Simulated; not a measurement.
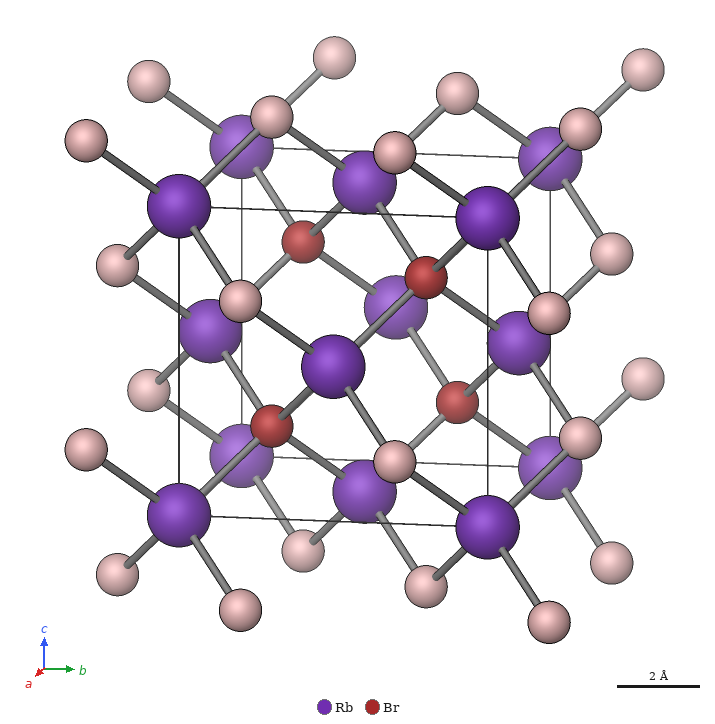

Drawn in the ball-and-stick manner and seen slightly off an axis. The box is the conventional unit cell; atoms on or close to its faces, edges and corners are drawn wherever they repeat. Bonds that leave the box are completed with the atoms at their other ends, in fainter colours.

RbBr, zinc blende (sphalerite type), space group F-43m (No. 216), a = 7.739 Å, b = 7.739 Å, c = 7.739 Å, α = 90.00°, β = 90.00°, γ = 90.00°. The structure was taken from a structure type filled with these elements by a generator (whether the compound takes this form wasn't checked). Earlier steps of the study may have refined or changed the cell and positions. It went into a calculation with the program.

This one geometry was computed with an electronic-structure code (DFT, plane waves, PAW) at six levels of theory: HSE06, PBE, PBE0, r2SCAN, LDA and r2SCANh. It was relaxed beforehand with r2SCAN.

### How does the band gap change with the level of theory?

LDA: a gap of 3.81 eV, indirect; PBE: a gap of 4.07 eV, indirect; r2SCAN: a gap of 4.65 eV, indirect; HSE06: a gap of 5.17 eV, indirect; r2SCANh: a gap of 5.27 eV, indirect; PBE0: a gap of 5.90 eV, indirect.

### Collect the results in a table.

| level | cutoff (eV) | k-mesh of the run's cell | gap (eV) | pressure (GPa) |
| --- | --- | --- | --- | --- |
| HSE06 | 420 | 4×4×4 | 5.17 | 0.1 |
| PBE | 420 | 6×6×6 | 4.07 | 0.2 |
| PBE0 | 420 | 4×4×4 | 5.90 | 0.1 |
| r2SCAN | 500 | 6×6×6 | 4.65 | 0.0 |
| LDA | 420 | 6×6×6 | 3.81 | -1.0 |
| r2SCANh | 500 | 4×4×4 | 5.27 | 0.0 |

Gaps are taken on the k-mesh, the band path or extra points of each run.

Wall-clock times with 2 atoms in the input: LDA single point, 2 s; PBE band structure, 3.4 s; r2SCAN single point, 6.4 s; PBE0 single point, 54 s; HSE06 single point, 56 s; r2SCANh single point, 78 s. They ran on 2 threads (processor not recorded). Launch command: `dft run input.yaml --threads 2 --pin off --max-ram 2211MiB --backend cpu --events-out ev --progress --plain --runs-dir out`. This isn't a like-for-like benchmark. The program was a development build.
